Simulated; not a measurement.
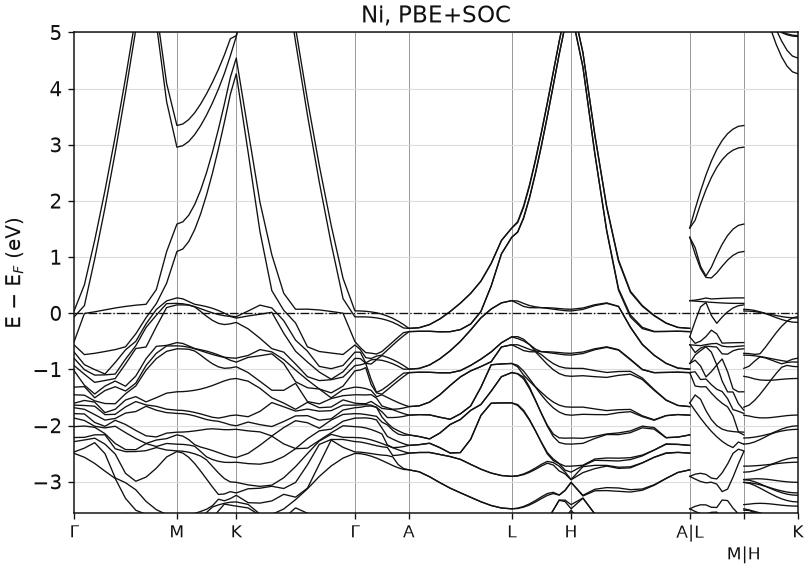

Band structure. Energies are counted from the Fermi level.

Q: What lattice type does the k path imply?

A: A hexagonal (primitive) lattice: the path Γ–M–K–Γ–A–L–H–A|L–M|H–K runs through the special points of its Brillouin zone.

System: Ni, space group P6_3/mmc (No. 194), 2 atoms in the cell, hcp type.

```
Ni
1.0
     2.48322    0.00000    0.00000
    -1.24161    2.15053    0.00000
     0.00000    0.00000    4.08857
Ni
2
Direct
  0.33333 0.66667 0.75000
  0.66667 0.33333 0.25000
```

Computed with an electronic-structure code: DFT PBE, spin-orbit coupling, plane waves, PAW, 20×20×10 k mesh, 600 eV cutoff, Gaussian smearing of 0.05 eV.

Q: Metal, semiconductor or insulator?

A: A metal: 7 spinor bands cross the Fermi level along this path.

The run is magnetic, with a net spin moment of 1.3 μB a cell, so time reversal doesn't pair the spinor levels.

Run time: the run behind this (2 atoms in its input, 2 SCF iterations) needed 74 s on 4 threads (processor not recorded). Command: `dft run input.yaml --threads 4 --pin off --max-ram 8192MiB --backend cpu --events-out ev --progress --plain --runs-dir out`. The program was a development build.
